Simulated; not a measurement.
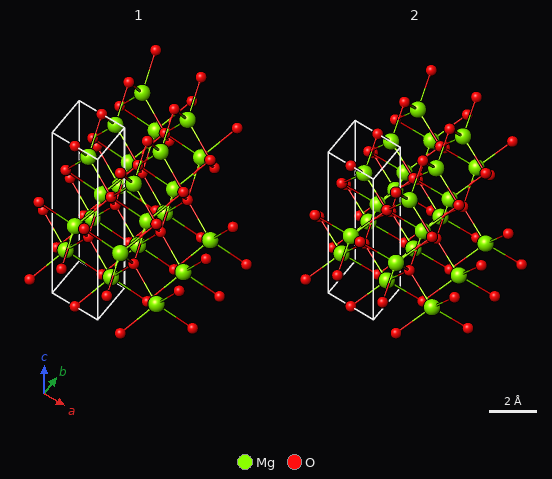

Two geometries of solid MgO (a generated structure, set up in P6_222) (coarse preliminary run), drawn at one scale. One is the start of a relaxation, the other its converged end. A ball-and-stick model of the cell of the calculation, repeated 2 × 3 × 1 with one cell outlined, seen from a free direction.

These are results of DFT PBE, scalar-relativistic, plane waves, PAW, not measurements. Set-up: plane-wave cutoff 420 eV; k-point mesh 6 × 6 × 4; occupations gaussian; smearing width 0.1 eV; no spin polarisation; cell and atoms relaxed; force threshold 0.04 eV/Å; at most 70 steps.

Q: Which of the two is the end point?

A: Structure 1 is the relaxed one. The energy falls by 204 meV per atom in 6 accepted moves (8 points after the start). All forces vanish by symmetry, so only the cell relaxes. Pressure: 28.26 GPa at the start and 0.03 GPa at the end. At 2 points the geometry stayed and the basis and grid were re-selected for the new cell (energy shift of 16.4 meV per atom at most each time). The atoms keep their places relative to the cell (all moves are under 0.005 Å). The drawn cell changes as follows: a = b 3.103 → 3.116 Å (+0.4 %), c 6.796 → 7.747 Å (+14.0 %); the volume changes by +15.0 %. Among the contacts that change: Mg–Mg 2.746 → 3.016 Å, Mg–O 1.921 → 2.024 Å. Among the angles between lasting bonds that change: O–Mg–O 107.7° → 100.7°, Mg–O–Mg 107.7° → 100.7°, Mg–O–Mg 91.2° → 96.4°. The space group stays P6_222 (No. 180).

Cost: the PBE cell relaxation behind this (6 atoms in its input) took 15 s of wall time on one thread of Intel Xeon 6975P-C (Granite Rapids), with a peak memory of 0.38 GiB. Launch command: `dft run input.yaml --threads 1 --pin off --max-ram 2560MiB --backend cpu --events-out ev --progress --plain --runs-dir out`. The host was shared, so the time is rough. The program was a development build.
